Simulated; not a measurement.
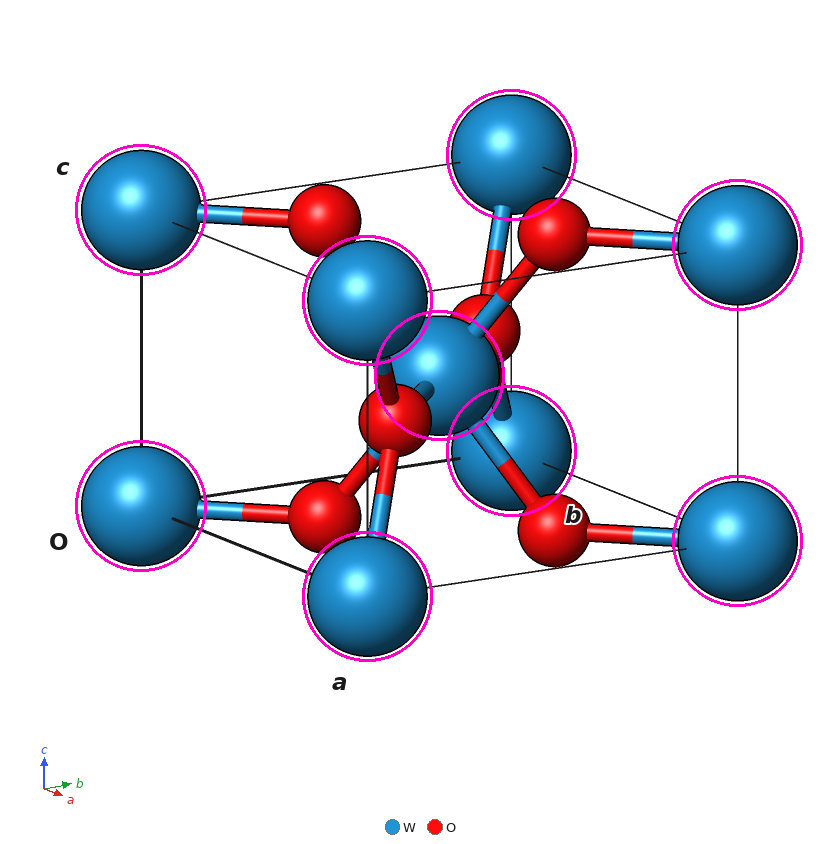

One unit cell; the ringed atoms, with their copies on corners, edges and faces, form one crystallographic orbit. Crystal: WO₂, the end point of a relaxation with the program, DFT, PAW plane waves, r2scan; the starting structure was generated, so it need not be a known form of this composition. Symmetry computed with spglib at a tolerance of 0.002 Å; standard conventional cell.

a = 4.609 Å, b = 4.609 Å, c = 3.244 Å, α = 90.00°, β = 90.00°, γ = 90.00°; space group No. 136, P4_2/mnm.

Question: Which Wyckoff position do the ringed atoms fill?

Answer: W on 2a, site symmetry m.mm: 16 operations a cell over 8 that keep the site give 2 atoms, with 0 free parameters.

Question: List their coordinates.

Answer: (0, 0, 0); (1/2, 1/2, 1/2).

The run behind this (6 atoms in its input) took 1.8 min on 2 threads (processor not recorded). The program was a development build.
